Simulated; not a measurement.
# armchair SiC nanoribbon (N = 5, H edges): bands under strain

Aim: is the armchair SiC nanoribbon (N = 5, H edges) a metal or a semiconductor?

Main program and level: unnamed code; DFT PBE, plane waves, PAW; relaxation of a wire's period, in the first sound run; inputs show where later runs differ.

### Step 1. Starting point

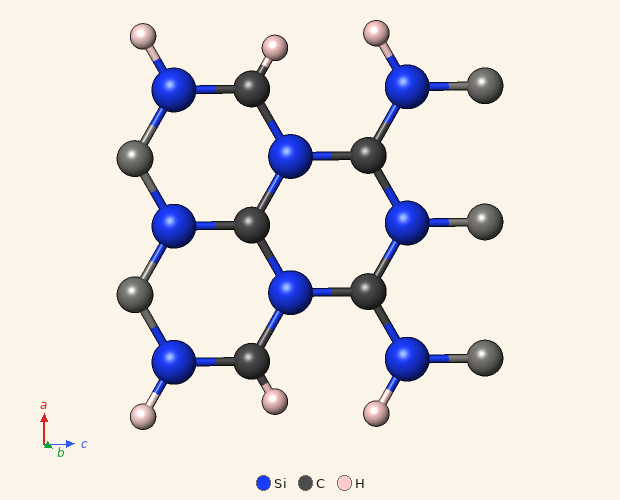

The starting structure, seen from the side, with the c axis across the page (silicon blue, carbon dark grey, hydrogen pink). Some periodic images of atoms are drawn too.

The cell holds 14 atoms: 5 Si, 5 C and 4 H. Its edges and angles: a = 15.660 Å, b = 7.000 Å, c = 5.370 Å, α = 90.0°, β = 90.0°, γ = 90.0°. Vacuum lies along a and b. The structure's axis is c.

### Step 2. Relaxation of atoms and period

Band widths follow the bond lengths, so the wire is relaxed first. The atoms and the third cell vector are free; the box across stays fixed as vacuum. A Fermi-Dirac smearing is set since the result may be a metal. The pressure printed is a third of the stress's trace over the whole box, vacuum included; only the stress along the axis is relaxed.

Input file input.yaml:

```yaml
crystal:
  lattice:
    - [15.66, 0.0, 0.0]
    - [0.0, 7.0, 0.0]
    - [0.0, 0.0, 5.37]
  atoms:
    - { symbol: Si, position: [0.302027846, 0.5, 0.0] }
    - { symbol: Si, position: [0.500008111, 0.5, 0.0] }
    - { symbol: Si, position: [0.697988376, 0.5, 0.0] }
    - { symbol: C, position: [0.302027846, 0.5, 0.333333333] }
    - { symbol: C, position: [0.500008111, 0.5, 0.333333333] }
    - { symbol: C, position: [0.697988376, 0.5, 0.333333333] }
    - { symbol: H, position: [0.242854974, 0.5, 0.432960894] }
    - { symbol: H, position: [0.757161248, 0.5, 0.432960894] }
    - { symbol: Si, position: [0.401017979, 0.5, 0.5] }
    - { symbol: Si, position: [0.598998243, 0.5, 0.5] }
    - { symbol: C, position: [0.401017979, 0.5, 0.833333333] }
    - { symbol: C, position: [0.598998243, 0.5, 0.833333333] }
    - { symbol: H, position: [0.223499361, 0.5, 0.867783985] }
    - { symbol: H, position: [0.776516861, 0.5, 0.867783985] }
kpoints:
  mp_grid: { grid: [1, 1, 15] }
scf:
  occupations: { method: fermi_dirac, width: 0.05 }
hamiltonian:
  xc: pbe
relax:
  cell: { fix: [a, b, alpha, beta, gamma] }
  max_steps: 45
  f_tol: 0.03
```

Started as:

```console
$ dft run input.yaml --threads 4 --pin off --max-ram 16384MiB --backend cpu --events-out ev --progress --plain --runs-dir out
```

Numbers of over 12 decimals in the logs are rounded to 6 here.

Output:

```text
Engine: dft, aarch64-unknown-linux-gnu
Pseudopotentials: kind: paw
Pseudopotential: Si, paw, valence charge 4, recommended cutoff 420 eV (normal), Si.paw
Pseudopotential: C, paw, valence charge 4, recommended cutoff 420 eV (normal), C.paw
Pseudopotential: H, paw, valence charge 1, recommended cutoff 420 eV (normal), H.paw
Functional definition: PBE
  parameter kappa = 0.804
  parameter beta = 0.066725
  exchange = pbe_x(kappa = kappa, mu = beta*pi^2/3)
  correlation = pbe_c(beta = beta)
Crystal: 14 atoms, lattice volume = 588.659 Å³
Basis set: ecut = 420 eV, 11459 PW (Γ), exchange–correlation on 216×96×72 points (8 copies of the dense FFT grid, shifted against one another)
Bands: 36, of which v1, the nominal top of the filled ones, is band 22 counted from 1 (21 counted from 0)
Symmetry: 4 space group operations
Space group: Pmm2 (ITA 25), of the structure as read, at distance tolerance 8.4e-5 Å
k-points: 8 of 15 (time reversal used)
Non-local potential: Si, projectors of the file, l = 0: 2, l = 1: 2, l = 2: 2
Non-local potential: C, projectors of the file, l = 0: 2, l = 1: 2, l = 2: 1
Non-local potential: H, projectors of the file, l = 0: 2, l = 1: 1
PAW form: soft (Blöchl's): semilocal exchange-correlation on the pseudo side does not see the compensation charge
PAW one-centre angular grid: Si, 110 points (default); XC on 64 Gauss nodes
PAW one-centre angular grid: C, 110 points (default); XC on 64 Gauss nodes
PAW one-centre angular grid: H, 110 points (default); XC on 64 Gauss nodes
Initial density: superposition of atomic densities (neutral atoms: chi_scale 0, normalization atom), corrected by the library's trained network
Initial wavefunctions: pseudopotential atomic-orbital guess
Functional: x = pbe(κ = 0.804, μ = 0.219515), c = pbe(β = 0.066725)
SCF iter   1: F=—  HF=-4492.993375 eV  |F-HF|=—  |Δ(HF+E_count)|=         —  Δρ=1.92e-3  dr2=3.52e-2  ethr=1.77e-3  ⟨swp⟩=9.4  Hψ=1848  notcnv=0  defer=8
preconditioner: auto → Resta (q_TF=auto, 1.771 Å⁻¹)  ε∞=2.0  [insulator: Δε(μ)=2.092 eV  Ē_g=10.112 eV  σ=0.050 eV  W_gap=1.00  n_scr=56 (ndim 8)  ℏωp=10.2 eV  f_vac=0.586  D(μ)=0.00/eV (n_scr^D=0)  ε∞_Penn≈2.0  vacuum switching on, ρ_ref=7.4e-3 e/Å³]
SCF iter   2: F=—  HF=-4493.002710 eV  |F-HF|=—  |Δ(HF+E_count)|=   9.34e-3  Δρ=1.06e-3  dr2=7.65e-3  ethr=7.99e-5  ⟨swp⟩=2.1  Hψ=510  notcnv=0  defer=56
SCF iter   3: F=—  HF=-4493.007459 eV  |F-HF|=—  |Δ(HF+E_count)|=   4.75e-3  Δρ=4.95e-4  dr2=2.42e-3  ethr=1.74e-5  ⟨swp⟩=2.1  Hψ=453  notcnv=0  defer=56
SCF iter   4: F=—  HF=-4493.008130 eV  |F-HF|=—  |Δ(HF+E_count)|=   6.70e-4  Δρ=1.48e-4  dr2=2.83e-4  ethr=5.50e-6  ⟨swp⟩=2.1  Hψ=440  notcnv=0  defer=56
SCF iter   5: F=—  HF=-4493.008096 eV  |F-HF|=—  |Δ(HF+E_count)|=   3.33e-5  Δρ=5.73e-5  dr2=1.92e-5  ethr=6.43e-7  ⟨swp⟩=2.0  Hψ=362  notcnv=0  defer=56
SCF iter   6: F=—  HF=-4493.008646 eV  |F-HF|=—  |Δ(HF+E_count)|=   5.50e-4  Δρ=2.34e-5  dr2=4.94e-6  ethr=4.37e-8  ⟨swp⟩=2.0  Hψ=460  notcnv=0  defer=56
SCF iter   7: F=—  HF=-4493.008647 eV  |F-HF|=—  |Δ(HF+E_count)|=   6.20e-7  Δρ=5.39e-6  dr2=1.44e-7  ethr=1.12e-8  ⟨swp⟩=2.2  Hψ=397  notcnv=0  defer=56
SCF iter   8: F=-4493.008647 eV  HF=-4493.008647 eV  |F-HF|=1.33e-9  |Δ(HF+E_count)|=   2.43e-7  Δρ=1.90e-6  dr2=2.62e-8  ethr=2.27e-10  ⟨swp⟩=5.0  Hψ=979  notcnv=0
SCF 1 converged in 8 iterations: F = -4493.008647 eV  dr2 = 2.62e-8
  greatest PAW one-centre occupation: 0.652 electrons in one spin orbital (limit 2), on the C atom at site 5 (counted from 0), in its partial waves of l = 0
relax step   1: F+E_penalty+E_count = -4493.00864681 eV  Δ(F+E_penalty+E_count) = +0.000e0 eV  max|allowed force component| = 1.876e0 eV/Å  Δτ_max = 0.0000 Å  P = +0.129 GPa  Ω = 588.659 Å³  fix = [a, b, alpha, beta, gamma]  reactions: a +0.404, b +0.287 GPa  (8 SCF iters, dr2 threshold 1.00e-7 eV, accepted)
Crystal: 14 atoms, lattice volume = 591.511 Å³
Basis set: ecut = 420 eV, 11565 PW (Γ), exchange–correlation on 216×96×72 points (8 copies of the dense FFT grid, shifted against one another)
Initial density: handed on by an earlier stage of this run
Initial wavefunctions: those handed on with the density
iter 1 solved again at ethr=5.86e-5 eV; its pass at ethr=3.10e-3 eV (dr2=2.58e-2 eV) is discarded
SCF iter   1: F=—  HF=-4493.187276 eV  |F-HF|=—  |Δ(HF+E_count)|=         —  Δρ=2.52e-3  dr2=2.58e-2  ethr=5.86e-5  ⟨swp⟩=3.4  Hψ=1571  notcnv=0
preconditioner: auto → Resta (q_TF=auto, 1.769 Å⁻¹)  ε∞=2.0  [insulator: Δε(μ)=2.143 eV  Ē_g=10.097 eV  σ=0.050 eV  W_gap=1.00  n_scr=56 (ndim 8)  ℏωp=10.1 eV  f_vac=0.589  D(μ)=0.00/eV (n_scr^D=0)  ε∞_Penn≈2.0  vacuum switching on, ρ_ref=7.4e-3 e/Å³]
SCF iter   2: F=—  HF=-4493.182130 eV  |F-HF|=—  |Δ(HF+E_count)|=   5.15e-3  Δρ=1.13e-3  dr2=4.97e-3  ethr=5.86e-5  ⟨swp⟩=2.6  Hψ=451  notcnv=0
SCF iter   3: F=—  HF=-4493.181749 eV  |F-HF|=—  |Δ(HF+E_count)|=   3.81e-4  Δρ=4.12e-4  dr2=1.33e-3  ethr=1.13e-5  ⟨swp⟩=2.5  Hψ=474  notcnv=0
SCF iter   4: F=—  HF=-4493.182101 eV  |F-HF|=—  |Δ(HF+E_count)|=   3.52e-4  Δρ=1.06e-4  dr2=8.55e-5  ethr=3.02e-6  ⟨swp⟩=2.0  Hψ=433  notcnv=0
SCF iter   5: F=—  HF=-4493.182101 eV  |F-HF|=—  |Δ(HF+E_count)|=   3.78e-7  Δρ=2.97e-5  dr2=5.42e-6  ethr=1.94e-7  ⟨swp⟩=2.5  Hψ=468  notcnv=0
SCF iter   6: F=-4493.182102 eV  HF=-4493.182102 eV  |F-HF|=3.49e-7  |Δ(HF+E_count)|=   1.52e-6  Δρ=1.25e-5  dr2=1.13e-6  ethr=3.18e-9  ⟨swp⟩=5.0  Hψ=973  notcnv=0
SCF 2 converged in 6 iterations: F = -4493.182102 eV  dr2 = 1.13e-6
relax step   2: F+E_penalty+E_count = -4493.18210198 eV  Δ(F+E_penalty+E_count) = -1.735e-1 eV  max|allowed force component| = 7.570e-1 eV/Å  Δτ_max = 0.0482 Å  P = +0.032 GPa  Ω = 591.511 Å³  energy of the carried Pulay correction = -1.109e-3 eV  fix = [a, b, alpha, beta, gamma]  reactions: a +0.140, b +0.278 GPa  (6 SCF iters, dr2 threshold 1.40e-6 eV, accepted)
Crystal: 14 atoms, lattice volume = 592.112 Å³
Basis set: ecut = 420 eV, 11581 PW (Γ), exchange–correlation on 216×96×72 points (8 copies of the dense FFT grid, shifted against one another)
iter 1 solved again at ethr=3.51e-5 eV; its pass at ethr=3.10e-3 eV (dr2=1.55e-2 eV) is discarded
SCF iter   1: F=—  HF=-4493.217032 eV  |F-HF|=—  |Δ(HF+E_count)|=         —  Δρ=1.75e-3  dr2=1.54e-2  ethr=3.51e-5  ⟨swp⟩=3.0  Hψ=1296  notcnv=0
preconditioner: auto → Resta (q_TF=auto, 1.769 Å⁻¹)  ε∞=2.0  [insulator: Δε(μ)=2.211 eV  Ē_g=10.127 eV  σ=0.050 eV  W_gap=1.00  n_scr=56 (ndim 8)  ℏωp=10.1 eV  f_vac=0.589  D(μ)=0.00/eV (n_scr^D=0)  ε∞_Penn≈2.0  vacuum switching on, ρ_ref=7.4e-3 e/Å³]
SCF iter   2: F=—  HF=-4493.213614 eV  |F-HF|=—  |Δ(HF+E_count)|=   3.42e-3  Δρ=7.03e-4  dr2=2.38e-3  ethr=3.50e-5  ⟨swp⟩=2.0  Hψ=410  notcnv=0
SCF iter   3: F=—  HF=-4493.213366 eV  |F-HF|=—  |Δ(HF+E_count)|=   2.48e-4  Δρ=3.46e-4  dr2=6.17e-4  ethr=5.40e-6  ⟨swp⟩=2.1  Hψ=417  notcnv=0
SCF iter   4: F=—  HF=-4493.213856 eV  |F-HF|=—  |Δ(HF+E_count)|=   4.90e-4  Δρ=9.13e-5  dr2=4.24e-5  ethr=1.40e-6  ⟨swp⟩=2.1  Hψ=432  notcnv=0
SCF iter   5: F=—  HF=-4493.213860 eV  |F-HF|=—  |Δ(HF+E_count)|=   4.20e-6  Δρ=2.38e-5  dr2=4.01e-6  ethr=9.64e-8  ⟨swp⟩=2.9  Hψ=513  notcnv=0
SCF iter   6: F=-4493.213860 eV  HF=-4493.213860 eV  |F-HF|=2.77e-8  |Δ(HF+E_count)|=   2.15e-8  Δρ=7.68e-6  dr2=3.55e-7  ethr=3.18e-9  ⟨swp⟩=5.0  Hψ=961  notcnv=0
SCF 3 converged in 6 iterations: F = -4493.213860 eV  dr2 = 3.55e-7
  greatest PAW one-centre occupation: 0.654 electrons in one spin orbital (limit 2), on the C atom at site 3 (counted from 0), in its partial waves of l = 0
relax step   3: F+E_penalty+E_count = -4493.21386047 eV  Δ(F+E_penalty+E_count) = -3.176e-2 eV  max|allowed force component| = 6.136e-2 eV/Å  Δτ_max = 0.0246 Å  P = +0.124 GPa  Ω = 592.112 Å³  energy of the carried Pulay correction = -1.341e-3 eV  fix = [a, b, alpha, beta, gamma]  reactions: a +0.040, b +0.273 GPa  (6 SCF iters, dr2 threshold 1.40e-6 eV, accepted)
[...]
relax step   4: F+E_penalty+E_count = -4493.21409975 eV  Δ(F+E_penalty+E_count) = -2.393e-4 eV  max|allowed force component| = 2.694e-2 eV/Å  Δτ_max = 0.0083 Å  P = +0.073 GPa  Ω = 592.293 Å³  energy of the carried Pulay correction = -1.412e-3 eV  fix = [a, b, alpha, beta, gamma]  reactions: a -0.036, b +0.273 GPa  (5 SCF iters, dr2 threshold 2.35e-7 eV, accepted)
Basis set: ecut = 420 eV, 11585 PW (Γ), exchange–correlation on 216×96×80 points (8 copies of the dense FFT grid, shifted against one another)
Initial wavefunctions: pseudopotential atomic-orbital guess (no wavefunctions were taken with the density)
iter 1 solved again at ethr=1.90e-6 eV; its pass at ethr=3.10e-3 eV (dr2=8.36e-4 eV) is discarded
SCF iter   1: F=—  HF=-4493.214966 eV  |F-HF|=—  |Δ(HF+E_count)|=         —  Δρ=2.84e-5  dr2=3.78e-7  ethr=1.90e-6  ⟨swp⟩=4.2  Hψ=2577  notcnv=0
eigensolver tolerance schedule: the retry pair's looser diagonalisation over-reported the residual by 2211.47 of it (diagonalisation noise at an unbounded share of the residual, at the tolerance the schedule requests for it); recorded, not acted on — ethr = c·dr2/N_el stays at c = 1.0e-1
preconditioner: auto → Resta (q_TF=auto, 1.769 Å⁻¹)  ε∞=2.0  [insulator: Δε(μ)=2.193 eV  Ē_g=10.118 eV  σ=0.050 eV  W_gap=1.00  n_scr=56 (ndim 8)  ℏωp=10.1 eV  f_vac=0.588  D(μ)=0.00/eV (n_scr^D=0)  ε∞_Penn≈2.0  vacuum switching on, ρ_ref=7.4e-3 e/Å³]
SCF iter   2: F=—  HF=-4493.215432 eV  |F-HF|=—  |Δ(HF+E_count)|=   4.66e-4  Δρ=1.42e-5  dr2=8.16e-8  ethr=8.59e-10  ⟨swp⟩=3.2  Hψ=614  notcnv=0
SCF iter   3: F=—  HF=-4493.215593 eV  |F-HF|=—  |Δ(HF+E_count)|=   1.61e-4  Δρ=2.34e-6  dr2=1.39e-8  ethr=1.86e-10  ⟨swp⟩=2.0  Hψ=464  notcnv=0
SCF iter   4: F=—  HF=-4493.215598 eV  |F-HF|=—  |Δ(HF+E_count)|=   5.18e-6  Δρ=5.31e-7  dr2=2.28e-9  ethr=3.15e-11  ⟨swp⟩=2.0  Hψ=464  notcnv=0
SCF iter   5: F=-4493.215598 eV  HF=-4493.215598 eV  |F-HF|=1.33e-9  |Δ(HF+E_count)|=   2.23e-7  Δρ=1.48e-7  dr2=1.24e-10  ethr=1.00e-12  ⟨swp⟩=4.0  Hψ=1202  notcnv=0
SCF 5 converged in 5 iterations: F = -4493.215598 eV  dr2 = 1.24e-10
relax step   5: F+E_penalty+E_count = -4493.21559792 eV  Δ(F+E_penalty+E_count) = -1.498e-3 eV  max|allowed force component| = 2.682e-2 eV/Å  Δτ_max = 0.0000 Å  P = +0.075 GPa  Ω = 592.293 Å³  fix = [a, b, alpha, beta, gamma]  reactions: a -0.037, b +0.276 GPa  stress off target by 1.47e-2 GPa on what of the cell is left free  SCF on the basis re-selected at this cell (its energy is not comparable with the rows above)  (5 SCF iters)
basis re-selected at this cell: Δ(F+E_penalty+E_count) = -1.498e-3 eV, ΔP = +0.002 GPa vs the last step (what re-selecting the basis moved, of the pressure what is left beyond the Pulay correction that the steps carried, after the strain that the cell walked since its last selection, with what the two solves' SCF thresholds leave and, on support functions, any second-order correction that the steps lacked; it is no measure of the basis error at this ecutwfc). The dense FFT grid was sized anew with the basis: this SCF ran on 108×48×40 points, the steps before it on 108×48×36, so part of this shift can come from that change (see relax.cell in the input reference). [rest of the remark cut]
SCF converged after 5 iterations
Free energy (F): -4493.215598 eV
Harris-Foulkes:  -4493.215598 eV  (|F-HF|=1.33e-9)
Internal energy: -4493.215598 eV  (E = F + TS)
E sigma→0 (E₀):  -4493.215598 eV
Fermi energy:    -1.042831 eV
--- Per-component energies (eV) ---
  E_band       = -343.112345
  E_kinetic    = 708.525166
  E_local      = -5287.115377  (includes V_loc(G=0)·N_el)
  E_nonlocal   = 270.845004
  E_hartree    = 2294.163196
  E_xc         = -550.803389
  E_vxc        = -575.215612  (∫ρ·V_xc dr)
  E_paw        = -3062.506790  (= ΣΔE_a)
  E_vpaw       = -48.473401  (= ΣTr[D̂ρ^β])
  E_aug_tail   = -0.005099  (compensation charges beyond the density's cutoff)
  E_ewald      = 1133.681691
  E_smearing   = -0.000000  (= −TS)
  E_closure    = 0.000000  (closes the sum)
  Σ components = -4493.215598   (vs F -4493.215598, Δ=0.00e0)
--- Forces (eV/Å), atoms counted from 1 ---
  atom   1  Si     0.00396818     0.00000000     0.00513891
  atom   2  Si     0.00000000     0.00000000     0.00818051
  atom   3  Si    -0.00396818     0.00000000     0.00513891
  atom   4  C     -0.01232311     0.00000000    -0.02158719
  atom   5  C      0.00000000     0.00000000    -0.00376215
  atom   6  C      0.01232311     0.00000000    -0.02158719
  atom   7  H     -0.00119359     0.00000000     0.00692012
  atom   8  H      0.00119359     0.00000000     0.00692012
  atom   9  Si     0.00251760     0.00000000    -0.00572180
  atom  10  Si    -0.00251760     0.00000000    -0.00572180
  atom  11  C     -0.01393736     0.00000000     0.00322142
  atom  12  C      0.01393736     0.00000000     0.00322142
  atom  13  H      0.02682249     0.00000000     0.00982508
  atom  14  H     -0.02682249     0.00000000     0.00982508
  max |Σ_I F_I| component: 1.14e-5 eV/Å
--- Stress (GPa, compression-positive) ---
       -0.037274       0.000000       0.000000
        0.000000       0.275787       0.000000
        0.000000       0.000000      -0.014681
  P = ⅓ Tr σ = 0.0746 GPa (0.746 kbar)
--- Relaxed structure (4 steps of the walk, 4 accepted, 1 SCFs on fresh bases) ---
  F+E_penalty+E_count = -4493.21559792 eV   max|allowed force component| = 2.682e-2 eV/Å   (the final SCF, on the basis selected at the relaxed cell)
  cell:  # Å, volume = 592.2933 Å³
    - [15.66, 0.0, 0.0]
    - [0.0, 7.0, 0.0]
    - [0.0, 0.0, 5.403150]
  atoms:
    - { symbol: Si, position: [0.305742, 0.5, 0.00759254] }
    - { symbol: Si, position: [0.500008111, 0.5, 0.000973425] }
    - { symbol: Si, position: [0.694274, 0.5, 0.00759254] }
    - { symbol: C, position: [0.303666, 0.5, 0.330693] }
    - { symbol: C, position: [0.500008111, 0.5, 0.332752] }
    - { symbol: C, position: [0.696350, 0.5, 0.330693] }
    - { symbol: H, position: [0.242217, 0.5, 0.425773] }
    - { symbol: H, position: [0.757799, 0.5, 0.425773] }
    - { symbol: Si, position: [0.400869, 0.5, 0.499753] }
    - { symbol: Si, position: [0.599147, 0.5, 0.499753] }
    - { symbol: C, position: [0.401581, 0.5, 0.831994] }
    - { symbol: C, position: [0.598435, 0.5, 0.831994] }
    - { symbol: H, position: [0.222752, 0.5, 0.871409] }
    - { symbol: H, position: [0.777265, 0.5, 0.871409] }
```

The job ended after 19 s (4 threads of Arm Neoverse V1, shared host; peak memory 0.86 GiB; 71 s of CPU time).

Step by step:

```csv
step,energy less that of the first step (eV),largest force component (eV/Å),pressure (GPa),volume (Å³)
1,0.0000,1.8757,0.13,588.66
2,-0.1735,0.7570,0.03,591.51
3,-0.2052,0.0614,0.12,592.11
4,-0.2055,0.0269,0.07,592.29
5*,-0.2070,0.0268,0.07,592.29
```

Relaxation steps marked * repeat the geometry before them on a plane-wave basis chosen anew for their cell, so energy and pressure can jump there.

The run keeps the 4 symmetry operations that it works with, so distortions that break them were not tested.

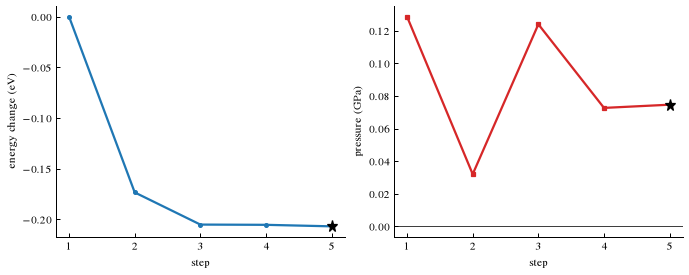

Energy and pressure along the relaxation. Stars mark steps on a basis chosen anew.

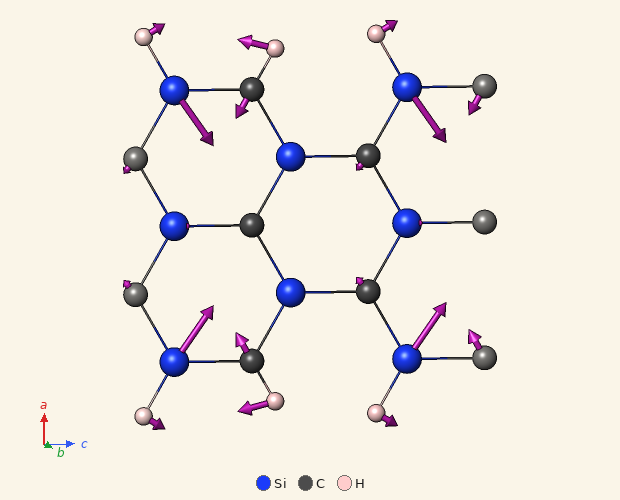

Displacements in the relaxation, exaggerated, measured against the changing cell; the longest in the cell stands for 0.07 Å. Some periodic images of atoms are drawn too.

```csv
cell as run,before,after,change
c (Å),5.370,5.403,+0.6 %
```

The atoms that moved most (Å, along periodic axes as changes of fractional coordinates times the final cell, across vacuum about the mean position):

```csv
atom,dx,dy,dz,length
Si3,-0.058,0.000,0.041,0.071
Si1,0.058,0.000,0.041,0.071
H8,0.010,0.000,-0.039,0.040
H7,-0.010,0.000,-0.039,0.040
C6,-0.026,0.000,-0.014,0.029
C4,0.026,0.000,-0.014,0.029
H14,0.012,0.000,0.020,0.023
H13,-0.012,0.000,0.020,0.023
```

Final coordinates:

```cif
data_structure
_symmetry_space_group_name_H-M 'P 1'
_symmetry_Int_Tables_number 1
_cell_length_a 15.6600
_cell_length_b 7.0000
_cell_length_c 5.4032
_cell_angle_alpha 90.000
_cell_angle_beta 90.000
_cell_angle_gamma 90.000
_cell_volume 592.29
loop_
_atom_site_label
_atom_site_type_symbol
_atom_site_fract_x
_atom_site_fract_y
_atom_site_fract_z
_atom_site_occupancy
Si1 Si 0.30574 0.50000 0.00759 1
Si2 Si 0.50001 0.50000 0.00097 1
Si3 Si 0.69427 0.50000 0.00759 1
C4 C 0.30367 0.50000 0.33069 1
C5 C 0.50001 0.50000 0.33275 1
C6 C 0.69635 0.50000 0.33069 1
H7 H 0.24222 0.50000 0.42577 1
H8 H 0.75780 0.50000 0.42577 1
Si9 Si 0.40087 0.50000 0.49975 1
Si10 Si 0.59915 0.50000 0.49975 1
C11 C 0.40158 0.50000 0.83199 1
C12 C 0.59844 0.50000 0.83199 1
H13 H 0.22275 0.50000 0.87141 1
H14 H 0.77726 0.50000 0.87141 1
```

Numbers from this step:

| Quantity | Value |
| --- | --- |
| cell length along the wire | 5.403 Å |

The cell's length comes to 5.403 Å with spin left out.

[end of part 1 of 3]

[Logs are printed without paths, hosts, clocks, repeated set-up lines and the standing remarks that a program may print on its own settings, such as how far it seeks lower states.]

[Hosts, paths, dates, database ids (printed as entryN), source tags and the programs' standing remarks are cut or masked in the printed files.]
